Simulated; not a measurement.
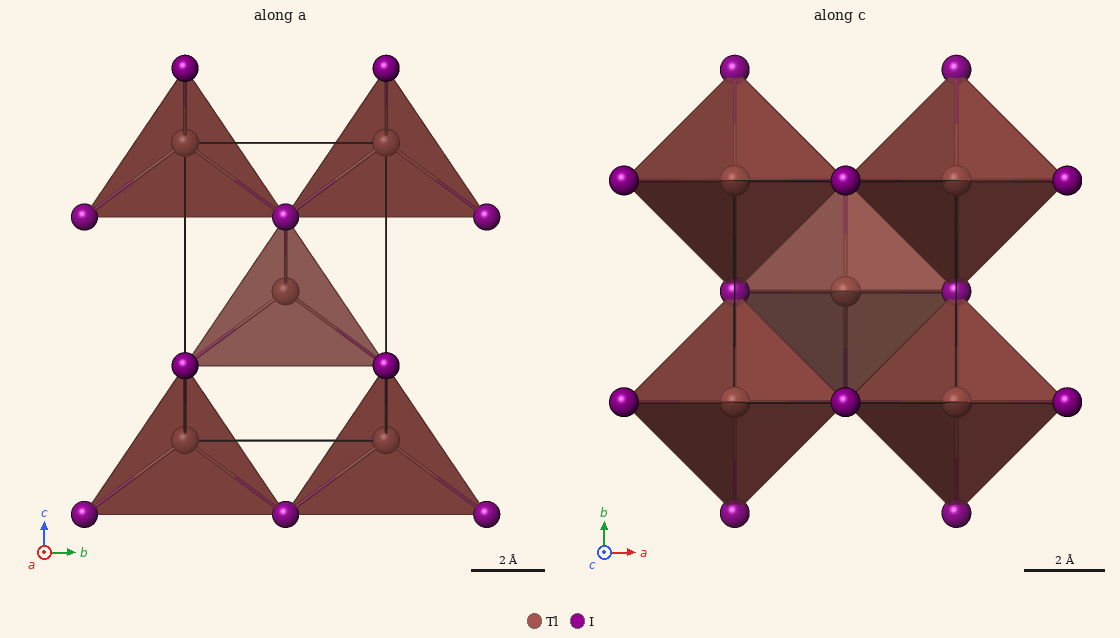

The figure gives a polyhedral picture of the atoms, viewed along the a axis and along the c axis. Lines trace the edges of the conventional unit cell. Some atoms of the next cells are drawn as well.

TlI, space group I-4m2 (No. 119), a = 5.58 Å, b = 5.58 Å, c = 8.25 Å, α = 90.00°, β = 90.00°, γ = 90.00°.

Run with DFT, PBE, plane waves, PAW and these settings: a basis cut at 420 eV, k-points about 0.23 Å⁻¹ apart, Fermi-Dirac smearing of 0.02 eV, no spin polarisation.

**Does it come out as a metal, or with a gap?**

A semiconductor at this level, with a gap of 2.67 eV, indirect; the smallest direct gap is 2.83 eV.

**What pressure does the cell stand under at this volume?**

The computed pressure is -0.2 GPa (stretched: it would shrink).

The structure was taken from a structure type filled with these elements by a generator (whether the compound takes this form wasn't checked). The cell was then strained or its atoms displaced on purpose. The program was used for an electronic-structure calculation on it.

The PBE single point behind this (2 atoms in its input) took 4.6 s of wall time on 4 threads of Arm Neoverse N1. Launch command: `dft run input.yaml --threads 4 --pin off --max-ram 3686MiB --backend cpu --events-out ev --progress --plain --runs-dir out`. The host was shared, so the time is rough. The program was a development build.
